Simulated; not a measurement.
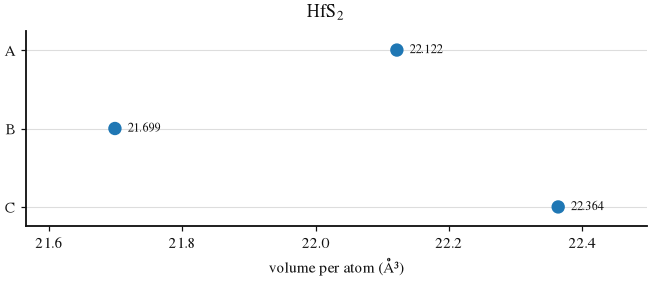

Plotted: volume per atom by functional for HfS₂. The labels are replaced by letters. In alphabetical order the cases are: PBE-D3(BJ); PBE-D4; r2SCAN+rVV10.

How it was computed, with an electronic-structure code: relaxed lattice of one prototype by several density functionals, zero stress, symmetry kept, spin-unpolarised plane waves.

```csv
setting,value
prototype,1T (CdI2) bulk
atoms in cell,3
periodic directions,3
```

**Which letter stands for which functional?**

A: PBE-D4 (22.1 Å³); B: PBE-D3(BJ) (21.7 Å³); C: r2SCAN+rVV10 (22.4 Å³).

Time and hardware: 3 timed runs behind this needed 3.8 to 20 s of wall time each, on 4 threads of Intel Xeon Platinum 8488C (Sapphire Rapids). Shared hosts; development build.
